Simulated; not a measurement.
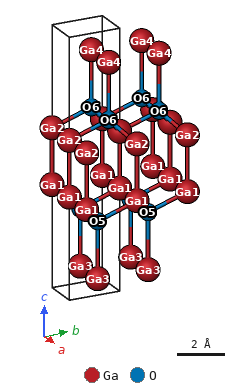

This is the input geometry for a relaxation of crystalline Ga₂O (a generated structure, set up in P-3m1). The picture is a ball-and-stick view of the cell of the calculation, repeated 2 × 2 × 1 with one cell outlined, seen slightly off an axis.

Case: volume × 0.98, shape and atoms relaxed.

The calculation used DFT PBEsol, scalar-relativistic, plane waves, PAW.

Input file:
```yaml
crystal:
  lattice:
    - [3.0132350017, 0.0, 0.0]
    - [-1.5066175009, 2.6095380591, 0.0]
    - [0.0, 0.0, 11.4668907047]
  atoms:
    - { symbol: Ga, position: [0.0, 0.0, 0.3920579641] }
    - { symbol: Ga, position: [0.0, 0.0, 0.6079420359] }
    - { symbol: Ga, position: [0.6666666667, 0.3333333333, 0.1020915016] }
    - { symbol: Ga, position: [0.3333333333, 0.6666666667, 0.8979084984] }
    - { symbol: O, position: [0.6666666667, 0.3333333333, 0.3209844182] }
    - { symbol: O, position: [0.3333333333, 0.6666666667, 0.6790155818] }
basis:
  ecutwfc: 420
kpoints:
  mp_grid: { grid: [12, 12, 4] }
hamiltonian:
  xc: pbesol
scf:
  occupations: { method: fermi_dirac, width: 0.15 }
output:
  forces: true
  stress: true
  eigenvalues: true
  write_density: true
  write_potential: true
  elf: true
  volumetric_format: npy
relax:
  adjacent_minimum: "off"
  f_tol: 0.001
  max_steps: 60
  cell: { stress_tol: 0.01, fix: [volume] }
```

Launched with:
```bash
dft run input.yaml --threads 2 --pin off --max-ram 7168MiB --backend cpu --events-out ev --progress --plain --runs-dir out
```

### What does the optimiser find from here?

The largest moves relative to the cell, 0.044 Å, are those of O5 and O6. O6 goes along +c. Largest moves by element: O 0.044 Å, Ga 0.014 Å. The drawn cell changes at constant volume: a = b 3.013 → 3.026 Å (+0.4 %), c 11.467 → 11.371 Å (−0.8 %). Among the contacts that change: Ga3–O5 2.510 → 2.439 Å, Ga1–O5 1.921 → 1.938 Å, Ga1–Ga2 2.476 → 2.482 Å. The space group stays P-3m1 (No. 164). The energy falls by 1.1 meV per atom in 5 accepted moves (7 points after the start). The largest force component goes from 0.18 to 0.00031 eV/Å. Pressure: 1.91 GPa at the start and 0.77 GPa at the end. At 2 points the geometry stayed and the basis and grid were re-selected for the new cell (energy shift of less than 0.05 meV per atom at most each time). Cost: 2.3 min on 2 threads of Intel(R) Xeon(R) Processor @ 2.50GHz (Skylake/Cascade Lake), with other jobs on the host, peak memory 0.55 GiB.

The structure at the end:

```xyz
6
Lattice="3.0259 0.0000 0.0000 -1.5129 2.6205 0.0000 0.0000 0.0000 11.3714" Properties=species:S:1:pos:R:3 pbc="T T T"
Ga    0.0000    0.0000    4.4445
Ga    0.0000    0.0000    6.9269
Ga    1.5129    0.8735    1.1668
Ga    0.0000    1.7470   10.2046
O     1.5129    0.8735    3.6059
O     0.0000    1.7470    7.7655
```

Limits of the set-up: without a dispersion correction the spacing of layers or molecules that only dispersion holds together is unreliable.
